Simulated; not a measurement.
## Molecular dynamics of LaTiO₃ (part 1 of 7)

- system: LaTiO₃ (disordered cell, 15 atoms in the cell)
- method: DFT PBE, scalar-relativistic, plane waves, PAW, no spin polarisation

It belongs to a series of runs on one base structure; here: quench, thermostat set-point from 3300 to 300 K.

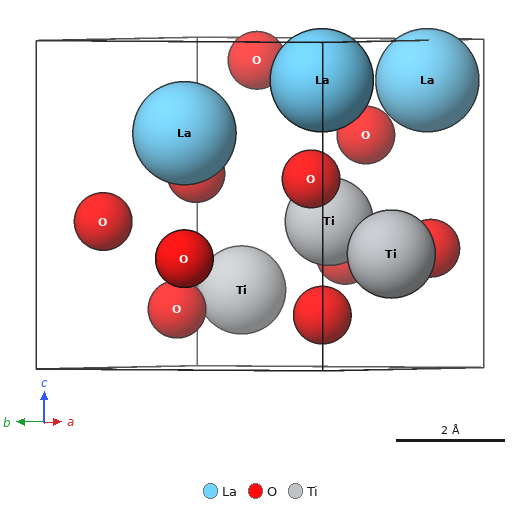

Fig. 1: The input geometry (spheres-only view of the cell of the calculation, seen at an oblique angle). An atom can appear more than once, as a periodic image.

**Key numbers**

- outcome: finished
- mean temperature over the second half: 1218 K
- trajectory: 240 steps, 480 fs
- ensemble: nvt_langevin
- temperature in the input: 3300 K
- time step: 2.0 fs
- electrons treated: 123
- potential energy (free energy of the electrons) (last step): −31375.7986 eV
- Fermi energy (last step): 10.623 eV
- gap on the k-point mesh (last step): none (metallic)
- pressure (without the kinetic term) (last step): 5.75 GPa
- largest force (length of the vector) (last step): 1.891 eV/Å
- hardware: 8 threads of Arm Neoverse V2, 24 GiB of memory available, shared host
- wall time: 2.9 min (CPU time 16 min)
- peak memory: 0.46 GiB

**Remarks**

The k-point mesh is coarse (a preliminary or cheap run), so energies and forces are approximate. Warnings of the run: the SCF threshold is loose for the printed forces; the SCF threshold is looser than advised for the printed stress. The cell holds an odd number of electrons but the run has no spin polarisation. So short a trajectory is not equilibrated. The logged temperature at the start can lie below the typed one, since it is counted over all degrees of freedom. The thermostat's set value was ramped during the run, so the run isn't at equilibrium.

**The input**
```yaml
crystal:
  lattice:
    - [6.0927346374, 0.0, 0.0]
    - [0.0, 6.0927346374, 0.0]
    - [0.0, 0.0, 6.0927346374]
  atoms:
    - { symbol: La, position: [0.2560821333, 0.6269099784, 0.7176393391] }
    - { symbol: La, position: [0.2508172098, 0.1444116477, 0.881521865] }
    - { symbol: La, position: [0.7428962011, 0.0521804995, 0.8771727065] }
    - { symbol: O, position: [0.0068412773, 0.4872325872, 0.3387586875] }
    - { symbol: O, position: [0.2204715457, 0.8905879414, 0.4475125846] }
    - { symbol: O, position: [0.9368498028, 0.3757378015, 0.7066782109] }
    - { symbol: O, position: [0.9132331332, 0.7425028067, 0.9322438851] }
    - { symbol: O, position: [0.8147906542, 0.0804958578, 0.3647477103] }
    - { symbol: O, position: [0.5030507349, 0.2840576867, 0.163128793] }
    - { symbol: O, position: [0.4614551883, 0.2999767984, 0.5781571441] }
    - { symbol: O, position: [0.587616516, 0.7730213587, 0.5905844096] }
    - { symbol: O, position: [0.5818402768, 0.8354957642, 0.1772560837] }
    - { symbol: Ti, position: [0.9297260618, 0.805382454, 0.2324640466] }
    - { symbol: Ti, position: [0.5099757991, 0.0470392804, 0.3504563347] }
    - { symbol: Ti, position: [0.7597263703, 0.4039220529, 0.4452169298] }
basis:
  ecutwfc: 420
kpoints:
  mp_grid: { grid: [1, 1, 1] }
hamiltonian:
  xc: pbe
scf:
  occupations: { method: gaussian, width: 0.1 }
  convergence: { dr2_threshold: 1.0e-06 }
output:
  forces: true
  stress: true
  eigenvalues: true
md:
  timestep: 2.0
  n_steps: 240
  ensemble: nvt_langevin
  friction: 0.04
  temperature: 3300
  initial_velocities: maxwell_boltzmann
  seed: 153931
  temperature_schedule: [{ n_steps: 240, end_temperature: 300 }]
```

Run as:
```bash
dft run input.yaml --threads 8 --pin off --max-ram 14336MiB --backend cpu --events-out ev --progress --plain --runs-dir out
```

**The program's output**
```
Warning: md: disabling space-group detection — thermal motion breaks the input geometry's symmetry, so no spatial operation reduces the k-mesh or symmetrises the density; time reversal is kept, so that k and −k are solved as one point where they differ and the mesh holds both, and exact exchange and, on two spinor components, a DFT+U term hold to it where the run has them: on two components no moment then forms, and a state that bears one, which a typed moment (crystal.atoms[].spin; refused beside efield: under a hybrid functional) reaches, can lie lower, under hf by electronvolts; crystal.symmetry.detect: false (a key that needs symmetry detection or time reversal refuses this as the deck is read) with time_reversal: false beside it drops time reversal too
Warning: scf.convergence.dr2_threshold = 1e-6 eV is looser than this run's default, which is 1e-7 eV or tighter. The error in the forces grows as the threshold's square root, so leave the key out unless less accurate forces are enough
Warning: output.stress: scf.convergence.dr2_threshold = 1e-6 eV is looser than the 1.5e-9 eV advised for a printed stress (1e-10 eV for each atom of the cell: 15). What an SCF threshold leaves in a stress goes as its square root, and in the free energy as the threshold itself, and one threshold admits the most on a small cell: of the crystals measured, under no hybrid functional and no lock of the moments, on runs that ended without the residual-converged pass, on stresses that held no estimate of that error, the worst erred by over 100 MPa in a component at 1e-7 eV an atom and by under 5 at 1e-10. Set scf.convergence.dr2_threshold to 1.5e-9 eV or tighter. The threshold is an SCF's pass mark: one that does not reach it within its budget of iterations ends unconverged, or closes short of it on a stop that the run arms, and scf.convergence.dr2_threshold's page says what that costs each kind of run
Engine: dft, aarch64-unknown-linux-gnu
Pseudopotentials: kind: paw
Pseudopotential: La, paw, valence charge 11, recommended cutoff 420 eV (normal), La.paw
Pseudopotential: O, paw, valence charge 6, recommended cutoff 420 eV (normal), O.paw
Pseudopotential: Ti, paw, valence charge 12, recommended cutoff 420 eV (normal), Ti.paw
Functional definition: PBE
  parameter kappa = 0.804
  parameter beta = 0.06672455060314922
  exchange = pbe_x(kappa = kappa, mu = beta*pi^2/3)
  correlation = pbe_c(beta = beta)
Crystal: 15 atoms, lattice volume = 226.171 Å³
Basis set: ecut = 420 eV, 4385 PW (Γ), exchange–correlation on 90×90×90 points (8 copies of the dense FFT grid, shifted against one another)
Bands: 77, of which v1, the nominal top of the filled ones, is band 62 counted from 1 (61 counted from 0)
Symmetry: 1 space group operations
k-points: 1
Non-local potential: La, projectors of the file, l = 0: 3, l = 1: 2, l = 2: 2, l = 3: 3
Non-local potential: O, projectors of the file, l = 0: 2, l = 1: 2, l = 2: 1
Non-local potential: Ti, projectors of the file, l = 0: 3, l = 1: 2, l = 2: 3, l = 3: 1
PAW form: soft (Blöchl's): semilocal exchange-correlation on the pseudo side does not see the compensation charge
PAW one-centre angular grid: La, 590 points (default); XC on 64 Gauss nodes
PAW one-centre angular grid: O, 110 points (default); XC on 64 Gauss nodes
PAW one-centre angular grid: Ti, 590 points (default); XC on 64 Gauss nodes
Initial density: superposition of atomic densities (neutral atoms: chi_scale 0, normalization atom), corrected by the library's trained network
Initial wavefunctions: pseudopotential atomic-orbital guess
Functional: x = pbe(κ = 0.804, μ = 0.2195149727645171), c = pbe(β = 0.06672455060314922)
SCF iter   1: F=—  HF=-31370.043718 eV  |F-HF|=—  |Δ(HF+E_count)|=         —  Δρ=2.06e-2  dr2=1.87e0  ethr=1.77e-3  ⟨swp⟩=6.0  Hψ=304  notcnv=0
preconditioner: auto → LDOS  [insulator: Δε(μ)=0.441 eV  Ē_g=10.426 eV  σ=0.100 eV  W_gap=0.52  n_scr=56 (ndim 8)  ℏωp=23.8 eV  f_vac=0.073  D(μ)=12.44/eV (n_scr^D=122)  ε∞_Penn≈6.2  β→1.0]
SCF iter   2: F=—  HF=-31369.997165 eV  |F-HF|=—  |Δ(HF+E_count)|=   4.66e-2  Δρ=1.88e-2  dr2=1.32e0  ethr=1.52e-3  ⟨swp⟩=3.0  Hψ=141  notcnv=0  defer=8
SCF iter   3: F=—  HF=-31369.883172 eV  |F-HF|=—  |Δ(HF+E_count)|=   1.14e-1  Δρ=3.92e-3  dr2=4.59e-2  ethr=1.07e-3  ⟨swp⟩=4.0  Hψ=121  notcnv=0  defer=8
SCF iter   4: F=—  HF=-31369.882840 eV  |F-HF|=—  |Δ(HF+E_count)|=   3.32e-4  Δρ=1.85e-3  dr2=1.08e-2  ethr=3.73e-5  ⟨swp⟩=2.0  Hψ=120  notcnv=0  defer=8
SCF iter   5: F=—  HF=-31369.882938 eV  |F-HF|=—  |Δ(HF+E_count)|=   9.76e-5  Δρ=1.04e-3  dr2=3.09e-3  ethr=8.81e-6  ⟨swp⟩=2.0  Hψ=97  notcnv=0  defer=8
SCF iter   6: F=—  HF=-31369.882771 eV  |F-HF|=—  |Δ(HF+E_count)|=   1.67e-4  Δρ=4.89e-4  dr2=7.74e-4  ethr=2.51e-6  ⟨swp⟩=2.0  Hψ=116  notcnv=0  defer=8
SCF iter   7: F=—  HF=-31369.882752 eV  |F-HF|=—  |Δ(HF+E_count)|=   1.84e-5  Δρ=2.89e-4  dr2=2.95e-4  ethr=6.29e-7  ⟨swp⟩=2.0  Hψ=93  notcnv=0  defer=8
SCF iter   8: F=—  HF=-31369.882746 eV  |F-HF|=—  |Δ(HF+E_count)|=   6.01e-6  Δρ=2.09e-4  dr2=1.46e-4  ethr=2.40e-7  ⟨swp⟩=2.0  Hψ=85  notcnv=0  defer=8
SCF iter   9: F=—  HF=-31369.882743 eV  |F-HF|=—  |Δ(HF+E_count)|=   3.58e-6  Δρ=1.60e-4  dr2=7.87e-5  ethr=1.18e-7  ⟨swp⟩=2.0  Hψ=85  notcnv=0  defer=8
SCF iter  10: F=—  HF=-31369.882740 eV  |F-HF|=—  |Δ(HF+E_count)|=   2.26e-6  Δρ=9.83e-5  dr2=3.50e-5  ethr=6.40e-8  ⟨swp⟩=3.0  Hψ=114  notcnv=0  defer=8
SCF iter  11: F=—  HF=-31369.882739 eV  |F-HF|=—  |Δ(HF+E_count)|=   1.20e-6  Δρ=6.65e-5  dr2=1.88e-5  ethr=2.85e-8  ⟨swp⟩=2.0  Hψ=71  notcnv=0  defer=8
SCF iter  12: F=—  HF=-31369.882739 eV  |F-HF|=—  |Δ(HF+E_count)|=   3.44e-7  Δρ=4.30e-5  dr2=6.74e-6  ethr=1.53e-8  ⟨swp⟩=3.0  Hψ=107  notcnv=0  defer=8
SCF iter  13: F=—  HF=-31369.882738 eV  |F-HF|=—  |Δ(HF+E_count)|=   4.46e-7  Δρ=2.30e-5  dr2=1.75e-6  ethr=5.48e-9  ⟨swp⟩=2.0  Hψ=105  notcnv=0  defer=8
SCF iter  14: F=-31369.882738 eV  HF=-31369.882738 eV  |F-HF|=3.02e-7  |Δ(HF+E_count)|=   3.34e-8  Δρ=1.24e-5  dr2=4.65e-7  ethr=8.13e-10  ⟨swp⟩=16.0  Hψ=404  notcnv=0
SCF 1 converged in 14 iterations: F = -31369.882738 eV  dr2 = 4.65e-7
  greatest PAW one-centre occupation: 0.999 electrons in one spin orbital (limit 2), on the Ti atom at site 13 (counted from 0), in its partial waves of l = 0
md step     0: t =     0.00 fs  T =  3080.0 K (target 3300.0 K)  F+E_penalty+E_count = -31369.88273807 eV  E_kin = 5.971812 eV  P_inst = 7.4743 GPa  (14 SCF iters)
Initial density: handed on by an earlier stage of this run
Initial wavefunctions: those handed on with the density
iter 1 solved again at ethr=2.97e-4 eV; its pass at ethr=3.10e-3 eV (dr2=3.66e-1 eV) is discarded
SCF iter   1: F=—  HF=-31369.913451 eV  |F-HF|=—  |Δ(HF+E_count)|=         —  Δρ=1.01e-2  dr2=3.67e-1  ethr=2.97e-4  ⟨swp⟩=1.0  Hψ=465  notcnv=0
preconditioner: auto → LDOS  [insulator: Δε(μ)=0.375 eV  Ē_g=10.451 eV  σ=0.100 eV  W_gap=0.58  n_scr=56 (ndim 8)  ℏωp=23.8 eV  f_vac=0.076  D(μ)=15.22/eV (n_scr^D=170)  ε∞_Penn≈6.2  β→1.0]
SCF iter   2: F=—  HF=-31369.896225 eV  |F-HF|=—  |Δ(HF+E_count)|=   1.72e-2  Δρ=5.01e-3  dr2=8.25e-2  ethr=2.97e-4  ⟨swp⟩=3.0  Hψ=143  notcnv=0
SCF iter   3: F=—  HF=-31369.889814 eV  |F-HF|=—  |Δ(HF+E_count)|=   6.41e-3  Δρ=3.65e-3  dr2=6.08e-2  ethr=6.71e-5  ⟨swp⟩=3.0  Hψ=151  notcnv=0
SCF iter   4: F=—  HF=-31369.885784 eV  |F-HF|=—  |Δ(HF+E_count)|=   4.03e-3  Δρ=1.53e-3  dr2=1.17e-2  ethr=4.94e-5  ⟨swp⟩=1.0  Hψ=77  notcnv=0
SCF iter   5: F=—  HF=-31369.885855 eV  |F-HF|=—  |Δ(HF+E_count)|=   7.13e-5  Δρ=9.43e-4  dr2=2.16e-3  ethr=9.54e-6  ⟨swp⟩=2.0  Hψ=102  notcnv=0
SCF iter   6: F=—  HF=-31369.885723 eV  |F-HF|=—  |Δ(HF+E_count)|=   1.32e-4  Δρ=2.95e-4  dr2=2.33e-4  ethr=1.76e-6  ⟨swp⟩=2.0  Hψ=134  notcnv=0
SCF iter   7: F=—  HF=-31369.885669 eV  |F-HF|=—  |Δ(HF+E_count)|=   5.39e-5  Δρ=1.95e-4  dr2=1.17e-4  ethr=1.89e-7  ⟨swp⟩=2.0  Hψ=107  notcnv=0
SCF iter   8: F=—  HF=-31369.885666 eV  |F-HF|=—  |Δ(HF+E_count)|=   3.12e-6  Δρ=1.13e-4  dr2=4.92e-5  ethr=9.49e-8  ⟨swp⟩=2.0  Hψ=97  notcnv=0
SCF iter   9: F=—  HF=-31369.885663 eV  |F-HF|=—  |Δ(HF+E_count)|=   3.27e-6  Δρ=6.12e-5  dr2=1.56e-5  ethr=4.00e-8  ⟨swp⟩=2.0  Hψ=71  notcnv=0
SCF iter  10: F=—  HF=-31369.885662 eV  |F-HF|=—  |Δ(HF+E_count)|=   6.22e-7  Δρ=3.54e-5  dr2=5.53e-6  ethr=1.27e-8  ⟨swp⟩=3.0  Hψ=116  notcnv=0
SCF iter  11: F=—  HF=-31369.885662 eV  |F-HF|=—  |Δ(HF+E_count)|=   2.20e-7  Δρ=2.37e-5  dr2=2.19e-6  ethr=4.50e-9  ⟨swp⟩=2.0  Hψ=71  notcnv=0
SCF iter  12: F=-31369.885661 eV  HF=-31369.885662 eV  |F-HF|=4.39e-7  |Δ(HF+E_count)|=   8.03e-8  Δρ=1.41e-5  dr2=6.81e-7  ethr=8.13e-10  ⟨swp⟩=10.0  Hψ=382  notcnv=0
SCF 2 converged in 12 iterations: F = -31369.885661 eV  dr2 = 6.81e-7
[... from here on the iterations of each SCF are left out, up to the last one ...]
md step     1: t =     2.00 fs  T =  4022.4 K (target 3293.8 K)  F+E_penalty+E_count = -31369.88566136 eV  E_kin = 7.799071 eV  P_inst = 8.5451 GPa  (12 SCF iters)
[... from here on the SCF iterations and repeated set-up lines of each step are left out, up to the last step ...]
SCF 3 converged in 12 iterations: F = -31369.860569 eV  dr2 = 7.97e-7
md step     2: t =     4.00 fs  T =  4472.4 K (target 3281.2 K)  F+E_penalty+E_count = -31369.86056893 eV  E_kin = 8.671482 eV  P_inst = 9.1751 GPa  (12 SCF iters)
SCF 4 converged in 12 iterations: F = -31369.814886 eV  dr2 = 4.35e-7
md step     3: t =     6.00 fs  T =  3722.1 K (target 3268.8 K)  F+E_penalty+E_count = -31369.81488628 eV  E_kin = 7.216693 eV  P_inst = 8.8292 GPa  (12 SCF iters)
SCF 5 converged in 12 iterations: F = -31369.797766 eV  dr2 = 3.96e-7
md step     4: t =     8.00 fs  T =  3773.6 K (target 3256.2 K)  F+E_penalty+E_count = -31369.79776618 eV  E_kin = 7.316640 eV  P_inst = 9.1778 GPa  (12 SCF iters)
SCF 6 converged in 8 iterations: F = -31369.773411 eV  dr2 = 4.13e-7
md step     5: t =    10.00 fs  T =  3873.1 K (target 3243.8 K)  F+E_penalty+E_count = -31369.77341091 eV  E_kin = 7.509602 eV  P_inst = 9.4295 GPa  (8 SCF iters)
SCF 7 converged in 9 iterations: F = -31369.752686 eV  dr2 = 5.11e-7
md step     6: t =    12.00 fs  T =  3742.7 K (target 3231.2 K)  F+E_penalty+E_count = -31369.75268623 eV  E_kin = 7.256725 eV  P_inst = 9.6398 GPa  (9 SCF iters)
SCF 8 converged in 10 iterations: F = -31369.842991 eV  dr2 = 4.78e-7
md step     7: t =    14.00 fs  T =  4322.5 K (target 3218.8 K)  F+E_penalty+E_count = -31369.84299131 eV  E_kin = 8.380812 eV  P_inst = 10.8535 GPa  (10 SCF iters)
SCF 9 converged in 9 iterations: F = -31370.020772 eV  dr2 = 5.04e-7
md step     8: t =    16.00 fs  T =  4124.0 K (target 3206.2 K)  F+E_penalty+E_count = -31370.02077210 eV  E_kin = 7.996113 eV  P_inst = 11.3836 GPa  (9 SCF iters)
SCF 10 converged in 8 iterations: F = -31370.185427 eV  dr2 = 5.23e-7
md step     9: t =    18.00 fs  T =  4284.8 K (target 3193.8 K)  F+E_penalty+E_count = -31370.18542740 eV  E_kin = 8.307810 eV  P_inst = 11.9455 GPa  (8 SCF iters)
SCF 11 converged in 14 iterations: F = -31370.208712 eV  dr2 = 4.43e-7
md step    10: t =    20.00 fs  T =  3649.7 K (target 3181.2 K)  F+E_penalty+E_count = -31370.20871168 eV  E_kin = 7.076308 eV  P_inst = 11.5487 GPa  (14 SCF iters)
SCF 12 converged in 11 iterations: F = -31370.241974 eV  dr2 = 7.46e-7
md step    11: t =    22.00 fs  T =  3876.4 K (target 3168.8 K)  F+E_penalty+E_count = -31370.24197381 eV  E_kin = 7.515896 eV  P_inst = 11.7475 GPa  (11 SCF iters)
SCF 13 converged in 11 iterations: F = -31370.438965 eV  dr2 = 5.63e-7
md step    12: t =    24.00 fs  T =  3904.3 K (target 3156.2 K)  F+E_penalty+E_count = -31370.43896518 eV  E_kin = 7.570107 eV  P_inst = 11.5795 GPa  (11 SCF iters)
SCF 14 converged in 12 iterations: F = -31370.743986 eV  dr2 = 2.69e-7
md step    13: t =    26.00 fs  T =  4320.1 K (target 3143.8 K)  F+E_penalty+E_count = -31370.74398576 eV  E_kin = 8.376224 eV  P_inst = 11.4016 GPa  (12 SCF iters)
SCF 15 converged in 11 iterations: F = -31370.939367 eV  dr2 = 5.22e-7
md step    14: t =    28.00 fs  T =  4168.2 K (target 3131.2 K)  F+E_penalty+E_count = -31370.93936696 eV  E_kin = 8.081647 eV  P_inst = 10.8363 GPa  (11 SCF iters)
SCF 16 converged in 9 iterations: F = -31370.962667 eV  dr2 = 5.57e-7
md step    15: t =    30.00 fs  T =  4179.3 K (target 3118.8 K)  F+E_penalty+E_count = -31370.96266728 eV  E_kin = 8.103167 eV  P_inst = 10.8017 GPa  (9 SCF iters)
SCF 17 converged in 10 iterations: F = -31370.784618 eV  dr2 = 9.87e-7
md step    16: t =    32.00 fs  T =  3856.8 K (target 3106.2 K)  F+E_penalty+E_count = -31370.78461810 eV  E_kin = 7.477917 eV  P_inst = 11.1136 GPa  (10 SCF iters)
SCF 18 converged in 10 iterations: F = -31370.450131 eV  dr2 = 4.81e-7
md step    17: t =    34.00 fs  T =  3764.0 K (target 3093.8 K)  F+E_penalty+E_count = -31370.45013132 eV  E_kin = 7.298022 eV  P_inst = 12.3667 GPa  (10 SCF iters)
SCF 19 converged in 9 iterations: F = -31370.004271 eV  dr2 = 6.81e-7
md step    18: t =    36.00 fs  T =  3341.2 K (target 3081.2 K)  F+E_penalty+E_count = -31370.00427139 eV  E_kin = 6.478162 eV  P_inst = 13.7079 GPa  (9 SCF iters)
SCF 20 converged in 9 iterations: F = -31369.531305 eV  dr2 = 4.72e-7
md step    19: t =    38.00 fs  T =  2975.8 K (target 3068.8 K)  F+E_penalty+E_count = -31369.53130476 eV  E_kin = 5.769828 eV  P_inst = 15.0103 GPa  (9 SCF iters)
SCF 21 converged in 12 iterations: F = -31369.067429 eV  dr2 = 4.76e-7
md step    20: t =    40.00 fs  T =  2898.9 K (target 3056.2 K)  F+E_penalty+E_count = -31369.06742929 eV  E_kin = 5.620644 eV  P_inst = 16.1726 GPa  (12 SCF iters)
SCF 22 converged in 10 iterations: F = -31368.523673 eV  dr2 = 3.74e-7
md step    21: t =    42.00 fs  T =  2735.1 K (target 3043.8 K)  F+E_penalty+E_count = -31368.52367291 eV  E_kin = 5.303012 eV  P_inst = 17.2564 GPa  (10 SCF iters)
SCF 23 converged in 11 iterations: F = -31368.083803 eV  dr2 = 3.87e-7
md step    22: t =    44.00 fs  T =  2393.5 K (target 3031.2 K)  F+E_penalty+E_count = -31368.08380347 eV  E_kin = 4.640745 eV  P_inst = 18.0449 GPa  (11 SCF iters)
SCF 24 converged in 9 iterations: F = -31367.957177 eV  dr2 = 5.45e-7
md step    23: t =    46.00 fs  T =  1775.0 K (target 3018.8 K)  F+E_penalty+E_count = -31367.95717683 eV  E_kin = 3.441590 eV  P_inst = 17.9983 GPa  (9 SCF iters)
SCF 25 converged in 10 iterations: F = -31368.174031 eV  dr2 = 4.49e-7
md step    24: t =    48.00 fs  T =  2126.5 K (target 3006.2 K)  F+E_penalty+E_count = -31368.17403059 eV  E_kin = 4.123134 eV  P_inst = 18.2246 GPa  (10 SCF iters)
SCF 26 converged in 10 iterations: F = -31368.631339 eV  dr2 = 2.67e-7
md step    25: t =    50.00 fs  T =  2268.7 K (target 2993.8 K)  F+E_penalty+E_count = -31368.63133933 eV  E_kin = 4.398770 eV  P_inst = 17.9070 GPa  (10 SCF iters)
SCF 27 converged in 8 iterations: F = -31369.168123 eV  dr2 = 5.95e-7
md step    26: t =    52.00 fs  T =  2512.6 K (target 2981.2 K)  F+E_penalty+E_count = -31369.16812290 eV  E_kin = 4.871600 eV  P_inst = 17.7194 GPa  (8 SCF iters)
SCF 28 converged in 8 iterations: F = -31369.732833 eV  dr2 = 7.90e-7
md step    27: t =    54.00 fs  T =  2516.3 K (target 2968.8 K)  F+E_penalty+E_count = -31369.73283314 eV  E_kin = 4.878880 eV  P_inst = 17.0137 GPa  (8 SCF iters)
SCF 29 converged in 9 iterations: F = -31370.231337 eV  dr2 = 3.05e-7
md step    28: t =    56.00 fs  T =  3122.0 K (target 2956.2 K)  F+E_penalty+E_count = -31370.23133705 eV  E_kin = 6.053284 eV  P_inst = 16.6369 GPa  (9 SCF iters)
SCF 30 converged in 10 iterations: F = -31370.546237 eV  dr2 = 9.70e-7
```
